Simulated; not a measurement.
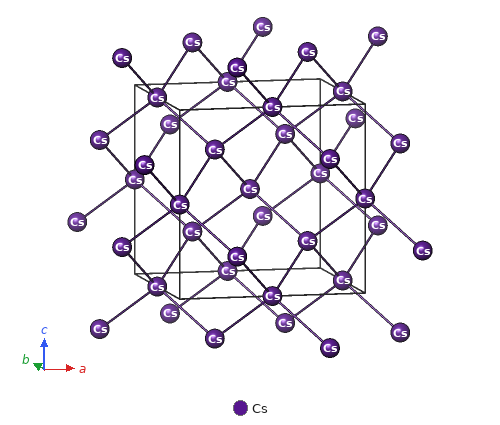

Cs (space group Fd-3m, No. 227). Coordinates: the end point of a relaxation with DFT, LDA (PW92), plane waves (420 eV) with PAW, scalar-relativistic; the starting structure was generated, so it need not be a known form of this composition.

Bonds are taken as Cs–Cs below 5.2 Å; no other contact counts. Simplification: prune 0- and 1-connected atoms, fold 2-connected ones into links.

Question: What kind of net remains, and which atoms are its nodes?

Answer: A uninodal 4-connected, three-periodic net: Cs is a 4-connected node.

Question: Which named net is it?

Answer: It is the dia net, known from diamond, zinc blende and cristobalite.

Question: Is the net interpenetrated?

Answer: It is a single net, without interpenetration.

Question: How many nodes does the smallest cycle have?

Answer: Six.

Question: Give the point symbol of each node (shortest cycle at each angle).

Answer: Cs: 6⁶.

The run behind this (2 atoms in its input) needed 3.6 s (wall time) on 2 threads of Arm Neoverse V1. The host was shared with other jobs. The program was a development build.
